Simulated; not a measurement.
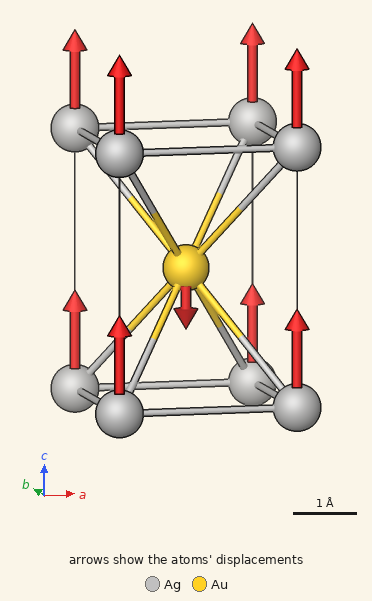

One vibrational mode of solid AgAu (a generated structure) at the zone centre. The red arrows are the displacements of the atoms (eigenvector over the root of the mass), of arbitrary overall length and sign. A ball-and-stick model of the cell of the calculation, seen slightly off an axis.

Theory: DFT PBE, scalar-relativistic, plane waves, PAW. Set-up: plane-wave cutoff 420 eV; k-point mesh 18 × 18 × 14; occupations fermi dirac; smearing width 0.15 eV; no spin polarisation.

The frequencies depend somewhat on the k-mesh and the smearing.

> What mode is this, and where does it lie in the spectrum?

This is the A₂u mode at 18.2 meV, the highest optical level, infrared-active by symmetry. The Ag sublattice moves against the Au sublattice, along c; the kinetic energy is shared as Ag 65 %, Au 35 %. The crystal is a metal, so free carriers screen the infrared response.

Timing: the PBE phonon run behind this took 3.3 min (wall time) on one thread of Intel Xeon 6975P-C (Granite Rapids), with a peak memory of 1.4 GiB. The host was shared, so the time is rough. The program was a development build.
